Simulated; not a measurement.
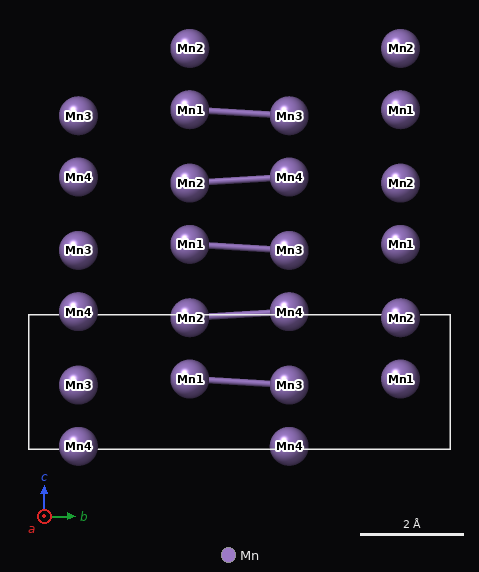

Solid Mn (built on the alpha-gallium_64 type) (coarse preliminary run), before the relaxation. The picture is a ball-and-stick view of the conventional cell (2 times the calculation's cell), repeated 1 × 1 × 3 with one cell outlined, seen along the a axis. Lengths and directions refer to the drawn axes.

Case: alpha-gallium type (Cmce, No. 64).

The calculation used DFT PBE, scalar-relativistic, plane waves, PAW.

The input:
```yaml
crystal:
  lattice:
    - [2.09617159, -4.123728804, 0.0]
    - [2.09617159, 4.123728804, 0.0]
    - [0.0, 0.0, 2.6346552989]
  atoms:
    - { symbol: Mn, position: [0.6179186741, 0.3820813259, 0.5224670868] }
    - { symbol: Mn, position: [0.1179186741, 0.8820813259, 0.9775329132] }
    - { symbol: Mn, position: [0.3820813259, 0.6179186741, 0.4775329132] }
    - { symbol: Mn, position: [0.8820813259, 0.1179186741, 0.0224670868] }
basis:
  ecutwfc: 420
kpoints:
  mp_grid: { grid: [6, 6, 6] }
hamiltonian:
  xc: pbe
scf:
  occupations: { method: gaussian, width: 0.1 }
  lower_state_search: "off"
output:
  forces: true
  stress: true
  eigenvalues: true
relax:
  adjacent_minimum: "off"
  f_tol: 0.04
  max_steps: 70
  cell: { stress_tol: 0.4 }
```

Q: Predict the outcome.

A: The largest moves relative to the cell, 0.057 Å, are those of Mn1, Mn2, Mn3 and Mn4. Mn4 goes roughly along −c. The volume changes by −0.3 %, with a 4.192 → 4.248 Å (+1.3 %), b 8.247 → 8.243 Å (−0.1 %), c 2.635 → 2.594 Å (−1.6 %). Near-neighbour distances that change, for instance: Mn1–Mn2 2.415 → 2.486 Å, Mn1–Mn2 (another image) 2.541 → 2.491 Å, Mn1–Mn1 2.635 → 2.594 Å, Mn1–Mn3 1.949 → 1.929 Å. The space group (tolerance 0.01 Å) goes from Cmce (No. 64) to Fmmm (No. 69). The energy falls by 4.4 meV per atom in 4 accepted moves (5 points after the start). The largest force component goes from 0.1 to 0.0017 eV/Å. Pressure: −0.86 GPa at the start and −0.03 GPa at the end. The SCF was repeated once at an unchanged geometry on a basis and grid sized afresh for the cell, which shifted the energy by less than 0.05 meV per atom at most. The run took roughly 30 core-seconds on a shared host.

Final geometry:

```xyz
4
Lattice="2.1239 -4.1215 0.0000 2.1239 4.1215 0.0000 0.0000 0.0000 2.5937" Properties=species:S:1:pos:R:3 pbc="T T T"
Mn    2.1239   -0.9646    1.2989
Mn    2.1239    3.1569    2.5916
Mn    2.1239    0.9646    1.2948
Mn    2.1239   -3.1569    0.0021
```

The end point in the same view:

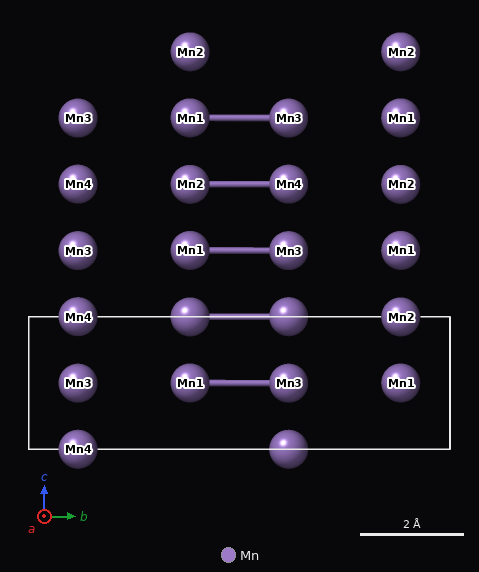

Limits of the set-up: the k-point mesh may be coarse for a cell with partly filled bands.
